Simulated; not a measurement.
System: W.

Calculation: a formula put on the sites of a structure type, uncorrected energy per atom over the elements' standard states (H N O F Cl as gases), plane-wave PAW DFT, cell and atoms relaxed at 0 K and 0 GPa, spin start parallel or as listed, metals to 4 meV/atom. Level: PBEsol, no spin polarisation.

- wave cutoff: 420 eV

The names give the starting types; a cell can relax into another structure.

What does the calculation give for the energy above the element's standard state of each starting structure type? The cases: lonsdaleite type; grey arsenic (A7); simple hexagonal; simple cubic; graphite type; hcp; alpha-mercury type; fcc; beta-tin type; indium (bct).

The same space group, volume and energy are reached by alpha-mercury type and grey arsenic (A7) (No. 166). The lowest is indium (bct), at 0.397 eV/atom; the next, grey arsenic (A7), is 0.029 eV/atom higher. In rising order: indium (bct) (0.397), grey arsenic (A7) (0.426), alpha-mercury type (0.426), fcc (0.499), hcp (0.515), lonsdaleite type (0.952), beta-tin type (1.166), simple hexagonal (1.198), simple cubic (1.498), graphite type (1.752), in eV/atom. The volume per atom, in Å³, is 16.51 for lonsdaleite type, 16.11 for grey arsenic (A7), 16.94 for simple hexagonal, 17.80 for simple cubic, 19.70 for graphite type, 16.04 for hcp, 16.11 for alpha-mercury type, 15.98 for fcc, 17.06 for beta-tin type and 16.03 for indium (bct). The final space group number is 194 for lonsdaleite type, 166 for grey arsenic (A7), 191 for simple hexagonal, 221 for simple cubic, 194 for graphite type, 194 for hcp, 166 for alpha-mercury type, 225 for fcc, 141 for beta-tin type and 139 for indium (bct).

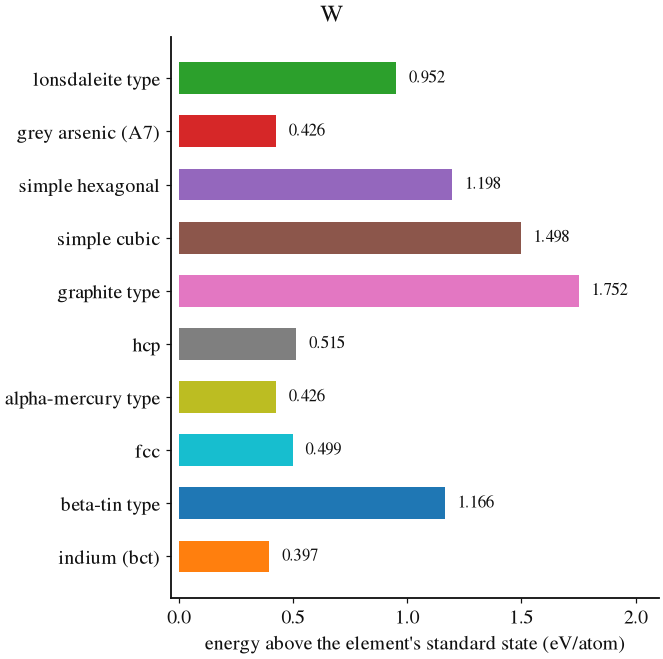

Timing: 10 timed runs behind this (PBEsol cell relaxation) took 15 s to 2.7 min of wall time each (median 68 s), on one thread (processor not recorded). The program was a development build.
